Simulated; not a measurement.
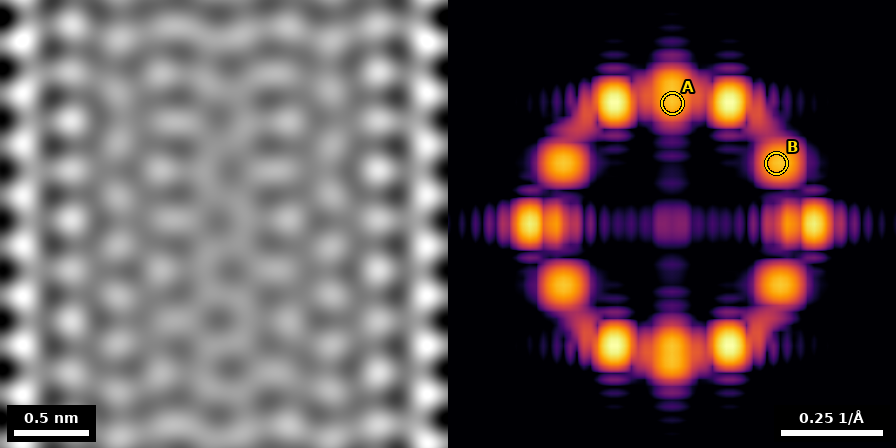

HRTEM-like image of GdTl3 (Pm-3m, No. 221) along [111]. Simulated in the weak-phase-object approximation with neutral-atom potentials: 80 kV, Cs = 0.60 mm, defocus −601 Å (negative is underfocus), defocus spread 30 Å, aperture 0.33 1/Å. Structure: a calculation's starting geometry.

The right panel is the modulus of the image's Fourier transform on a logarithmic scale.

a = 4.706 Å, b = 4.706 Å, c = 4.706 Å, α = 90.00°, β = 90.00°, γ = 90.00°

Question: Index the marked spots and give their plane spacings (the zone axis points at the viewer; indices equivalent by symmetry, or all signs reversed, are as good).

Answer: A: (-1 0 1), d = 3.33 Å; B: (-1 1 0), d = 3.33 Å. A and B enclose 60°, and every spot obeys the zone law hu + kv + lw = 0 for [111].

Cost: the PBEsol single point behind this (4 atoms in its input) took 13 s of wall time on 4 threads of Arm Neoverse N1, with a peak memory of 0.56 GiB. The host was shared, and the program was a development build.
